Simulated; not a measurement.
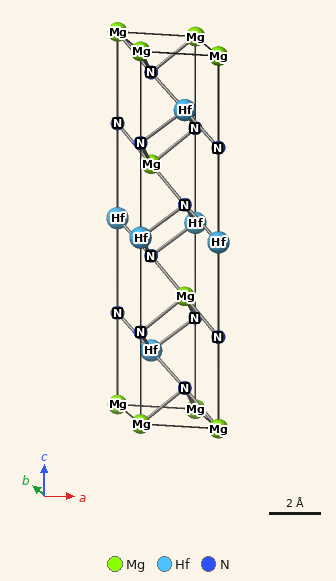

Lattice vibrations of crystalline HfMgN$_{2}$ (a generated structure), at the zone centre. Style: ball-and-stick. Shown: the conventional cell (3 times the calculation's cell), slightly off an axis. Lengths and directions refer to the drawn axes. Only the shorter bonds are drawn.

These are results of DFT LDA, scalar-relativistic, plane waves, PAW, not measurements.

Input
```yaml
crystal:
  lattice:
    - [1.5725570155, 0.9079162162, 5.0464766941]
    - [-1.5725570155, 0.9079162162, 5.0464766941]
    - [0.0, -1.8158324324, 5.0464766941]
  atoms:
    - { symbol: Mg, position: [0.0, 0.0, 0.0] }
    - { symbol: Hf, position: [0.5, 0.5, 0.5] }
    - { symbol: "N", position: [0.7540682494, 0.7540682494, 0.7540682494] }
    - { symbol: "N", position: [0.2459317506, 0.2459317506, 0.2459317506] }
basis:
  ecutwfc: 420
kpoints:
  mp_grid: { grid: [12, 12, 12] }
hamiltonian:
  xc: lda
scf:
  occupations: { method: fixed }
output:
  eigenvalues: true
phonons:
  method: dfpt
  dielectric: true
  rigid_motions: translations
  eigenvectors: true
```

Frequencies are those without the non-analytic (LO–TO) term.

**Which optical modes does it have, at what frequencies, and is it stable there?**

The calculation's cell holds 4 atoms, so there are 9 optical modes, in 6 levels. The optical modes span 2E_u + 2A₂u + E_g + A₁g. No level is unstable.

```csv
level,symmetry,frequency (cm⁻¹),activity
1,E_u,162,infrared-active
2,E_u,318,infrared-active
3,A₂u,354,infrared-active
4,A₂u,414,infrared-active
5,E_g,501,Raman-active
6,A₁g,659,Raman-active
```

The displacement patterns (one member of each degenerate set):

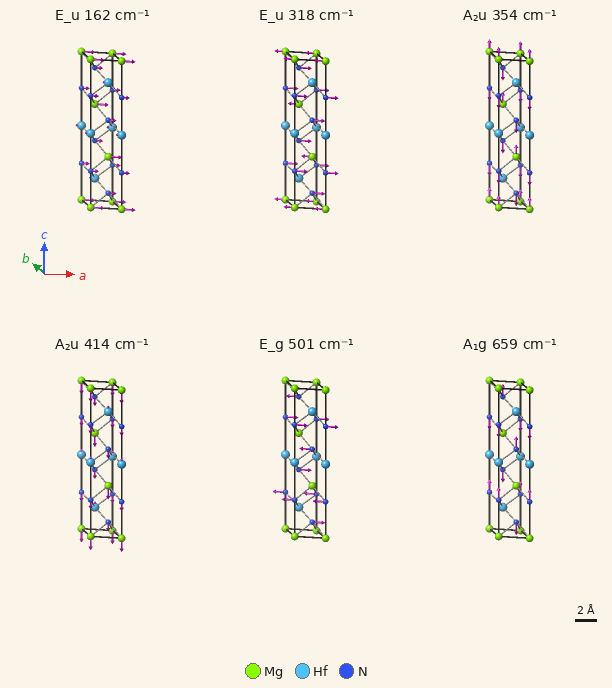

The LDA phonon run behind this took 12 min of wall time on one thread (processor not recorded). The program was a development build.
